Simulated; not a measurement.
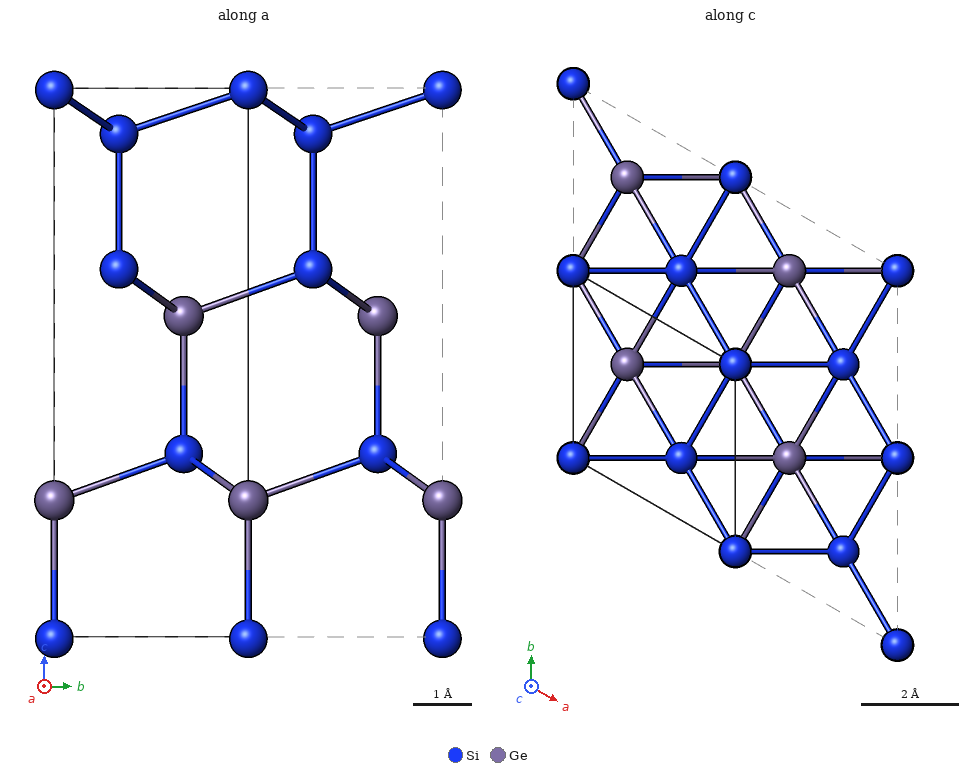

We look at a ball-and-stick model of the crystal along the a axis and along the c axis. The structure is repeated 2×2×1 times; solid lines mark one conventional unit cell.

Si$_{2}$Ge, space group P3m1 (No. 156), a = 3.90 Å, b = 3.90 Å, c = 9.54 Å, α = 90.00°, β = 90.00°, γ = 120.00°.

Level of theory and settings: unnamed code, difference of finished runs, DFT, HSE06, plane waves, PAW, an energy cutoff of 420 eV.

Question: Does it come out as a metal, or with a gap?

Answer: A semiconductor at this level, with a gap of 1.08 eV.

Origin of the cell: a structure type filled with these elements by a generator (whether the compound takes this form wasn't checked). Earlier steps of the study, as a rule a relaxation of our own, may have changed the cell and positions, so they can lie some per cent off the listed ones. The program was used for an electronic-structure calculation on it.
